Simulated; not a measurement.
System: CoGe, space group R-3m (No. 166) (cell built by us, not taken from a database).

Starting cell:
```
CELL_PARAMETERS angstrom
1.45996 1.45996 3.46422
1.45996 3.46422 1.45996
3.46422 1.45996 1.45996
ATOMIC_POSITIONS crystal
Co 0.00000 0.00000 0.00000
Ge 0.50000 0.50000 0.50000
```

Calculation: several magnetic starts of one crystal ranked with cell and atoms relaxed in each order, signs over the magnetic atoms (u up, d down); plane-wave DFT of a periodic cell. Level: PBE.

cell charge 0 e; exact exchange fraction 0; potentials PAW default; wave cutoff 420 eV; k mesh 18x18x18; occupation rule Gaussian; occupation width 0.1 eV.

Describe the result: the energy above the lowest of each magnetic start. The cases: non-magnetic; ferromagnetic.

Among these starts the lowest is ferromagnetic; non-magnetic is 1.114 meV/atom higher.

| magnetic start | energy above the lowest (meV/atom) | largest site moment (μB) | final order |
| --- | --- | --- | --- |
| non-magnetic | 1.114 | 0.00 | non-magnetic |
| ferromagnetic | 0.000 | 0.27 | ferromagnetic |

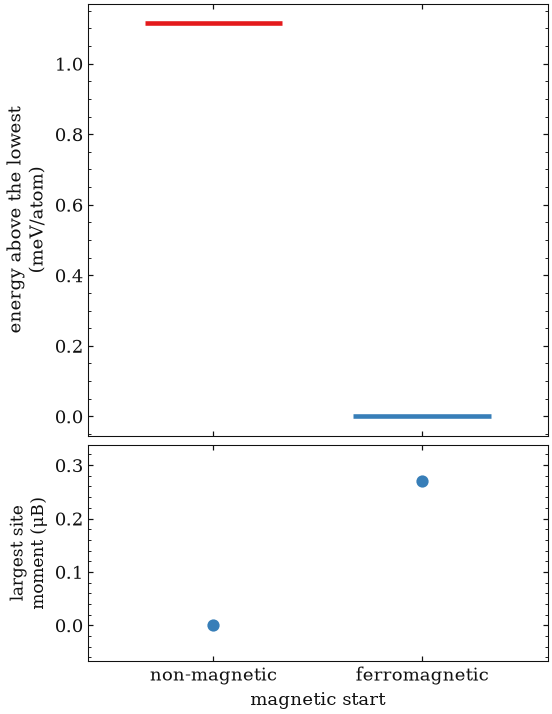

Timing: of two timed runs behind this (PBE cell relaxation; inputs of 2 atoms), the shorter needed 92 s of wall time and the longer 2.5 min, on one thread of Arm Neoverse V1. The hosts were shared with other jobs. The program was a development build.
